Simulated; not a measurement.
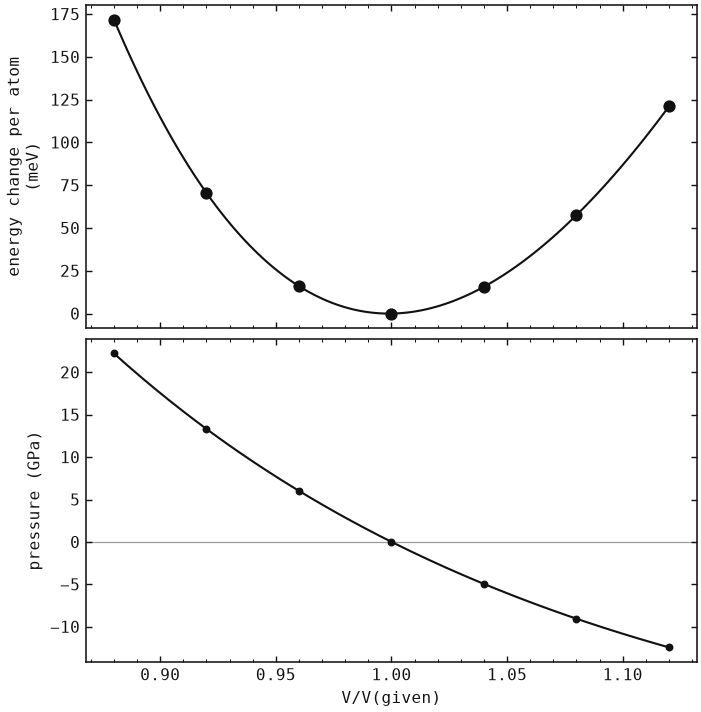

The figure shows the energy change per atom and pressure against V/V(given) for W, space group Fd-3m (No. 227).

Cell as given: a = 4.039 Å, b = 4.039 Å, c = 4.039 Å, α = 60.00°, β = 60.00°, γ = 60.00°; 2 atoms.

How it was computed, with an electronic-structure code: plane-wave DFT, scalar-relativistic PAW made under PBE with cores redone for the functional, no dispersion; the given relaxed cell is scaled uniformly, energy at zero smearing counts from the unscaled cell, pressure at the given Fermi-Dirac smearing is positive in compression. Level: LDA, no spin polarisation.

- wave cutoff: 420 eV
- smearing width: 0.1 eV
- k mesh: 11×11×11

V(given) is 23.30 Å³/atom.

Give the fitted equation-of-state parameters.

A third-order Birch–Murnaghan fit gives V0 = 23.27 Å³/atom, B0 = 136 GPa and B′ = 3.8.

Read off the course of the pressure.

It falls from 22.22 GPa at V/V(given) 0.88 to −12.43 GPa at 1.12, and changes sign near 1.00.

Time and hardware: 7 timed runs behind this (inputs of 2 atoms) took 0.95 to 1.4 s of wall time each (median 0.99 s), on 2 threads of Arm Neoverse V2. The hosts were shared, and the program was a development build.
